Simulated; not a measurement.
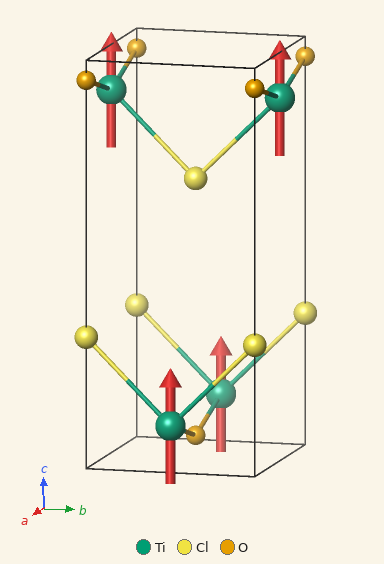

The crystal in a ball-and-stick representation, seen slightly off an axis. The parallelepiped is the simulation cell. Arrows are the site magnetic moments above 0.25 μB (those induced on non-metal atoms are left out); longer means larger, and red and blue are up and down (without spin-orbit coupling the axis itself is arbitrary).

This is the lowest state found for TiClO. Electronic-structure method: DFT, PAW plane waves, r2SCAN. Parameters: 500 eV cutoff, a 5×5×2 grid in reciprocal space, Fermi-Dirac smearing of 0.1 eV, collinear spins.

### What order do the moments form, and how large are they?

Ferromagnetic (within this cell). Site moments: 2 Ti +0.7 μB. The net spin moment of the whole cell is 2.0 μB, including what lies between the atoms and on sites without an arrow.

The initial geometry was a known structure type with the cell strained and the atoms shaken on purpose. Cell shown after relaxation with the program, DFT, PAW plane waves, r2SCAN.

Time and hardware: the run behind this (6 atoms in its input) needed 9.1 min (wall time) on 2 threads (processor not recorded). The command was `dft run input.yaml --threads 2 --pin off --max-ram 4096MiB --backend cpu --events-out ev --progress --plain --runs-dir out`. The program was a development build.
